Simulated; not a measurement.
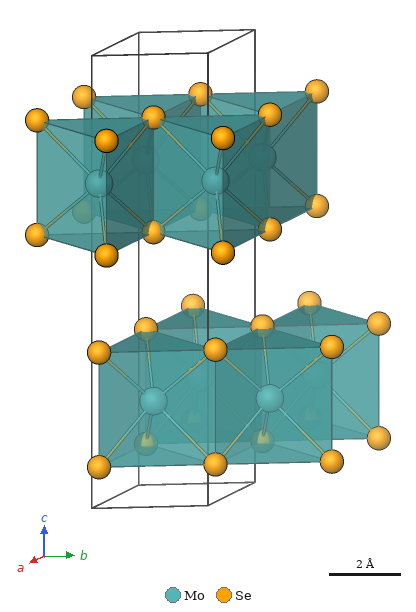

The starting point is solid MoSe2 (built on the 2H (MoS2) bulk type). The picture is a polyhedral view of the cell of the calculation, repeated 2 × 2 × 1 with one cell outlined, seen slightly off an axis.

Computed with DFT, r2SCAN, plane waves, PAW. Settings: plane-wave cutoff 500 eV; k-point mesh 12 × 12 × 2; occupations fixed; no spin polarisation.

Change: All lengths are scaled by −1.0 % (volume −3.0 %) and the Se atoms are displaced by 0.03 Å relative to the cell: Se4 0.03 Å along −c. No relaxation follows.

Input file:
```yaml
crystal:
  lattice:
    - [3.2723427995, 0.0, 0.0]
    - [-1.6361713998, 2.8339319943, 0.0]
    - [0.0, 0.0, 12.9569527165]
  atoms:
    - { symbol: Mo, position: [0.3333333333, 0.6666666667, 0.25] }
    - { symbol: Mo, position: [0.6666666667, 0.3333333333, 0.75] }
    - { symbol: Se, position: [0.6666666667, 0.3333333333, 0.378614952] }
    - { symbol: Se, position: [0.6666666667, 0.3333333333, 0.121385048] }
    - { symbol: Se, position: [0.3333333333, 0.6666666667, 0.878614952] }
    - { symbol: Se, position: [0.3333333333, 0.6666666667, 0.621385048] }
kpoints:
  mp_grid: { grid: [12, 12, 2] }
  band_path:
    path:
      - [0.0, 0.0, 0.0]
      - [0.5, 0.0, 0.0]
      - [0.3333333333, 0.3333333333, 0.0]
      - [0.0, 0.0, 0.5]
      - [0.5, 0.0, 0.5]
      - [0.3333333333, 0.3333333333, 0.5]
      - [0.182292, 0.184896, 0.0]
    npoints: 1
hamiltonian:
  xc: r2scan
scf:
  occupations: { method: fixed }
  n_extra_bands: 5
output:
  forces: true
  stress: true
  eigenvalues: true
```

Run as
```bash
dft run input.yaml --threads 2 --pin off --max-ram 29491MiB --backend cpu --events-out ev --progress --plain --runs-dir out
```

What is the effect?

Answer. The energy rises by 9.2 meV per atom. The pressure goes from 1.2 to 3.3 GPa. The principal stresses (compression positive) are 2.0 GPa along c and 3.9 GPa across it. The largest forces, 0.043 eV/Å, act on Se3, Se4, Se5 and Se6. The band gap goes from 1.00 to 0.96 eV. Some distances before and after: Mo–Se 2.528 → 2.519 Å. The space group stays P6_3/mmc (No. 194).

Limits of the set-up: without a dispersion correction the spacing of layers or molecules that only dispersion holds together is unreliable.

Of two timed runs behind this (r2SCAN single point; inputs of 6 atoms), the shorter took 11 s of wall time and the longer 12 s, on 2 threads of AMD EPYC 7R13 (Zen 3). The hosts were shared, and the program was a development build.
